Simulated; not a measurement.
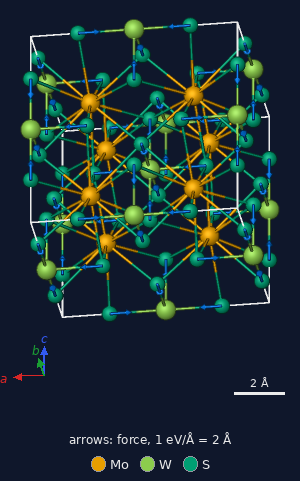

Starting geometry of a crystal of Mo2WS6 (built on the Cs2NiF6-225 type type) with the computed forces as blue arrows. A ball-and-stick model of the conventional cell (4 times the calculation's cell), seen from a free direction. Lengths and directions refer to the drawn axes.

The calculation used DFT, r2SCAN+rVV10, plane waves, PAW. (plane-wave cutoff 500 eV; k-point mesh 6 × 6 × 6; occupations fermi dirac; smearing width 0.03 eV; no spin polarisation; cell and atoms relaxed; force threshold 0.01 eV/Å; at most 120 steps)

**Is this structure relaxed? If not, where do the atoms go?**

It isn't relaxed: the largest force vector, on S atoms, is 0.47 eV/Å. The atoms end up moving mostly along the starting forces (cosine between the two patterns 1.00). The largest moves relative to the cell, 0.037 Å, are those of S atoms. Mo and W stay in place. Cell: a = b = c 8.404 → 8.568 Å (+2.0 %). Volume +6.0 %. Near-neighbour distances that change, for instance: Mo–S 2.977 → 3.033 Å, S–W 2.281 → 2.289 Å. The space group stays Fm-3m (No. 225). Over 3 accepted moves (4 points after the start) the energy falls by 19.7 meV per atom. Largest force component: 0.47 eV/Å at the start, 0.00017 eV/Å at the end. Pressure: 4.85 GPa at the start and 0.00 GPa at the end. The SCF was repeated once at an unchanged geometry on a basis and grid sized afresh for the cell, which shifted the energy by 0.3 meV per atom at most.

Run time: the r2SCAN+rVV10 relaxation behind this (9 atoms in its input) needed 2.6 min (wall time) on 4 threads of Intel Xeon at 2.5 GHz (Skylake/Cascade Lake), with a peak memory of 1.2 GiB. The command was `dft run input.yaml --threads 4 --pin off --max-ram 4608MiB --backend cpu --events-out ev --progress --plain --runs-dir out`. The host was shared, so the time is rough. The program was a development build.
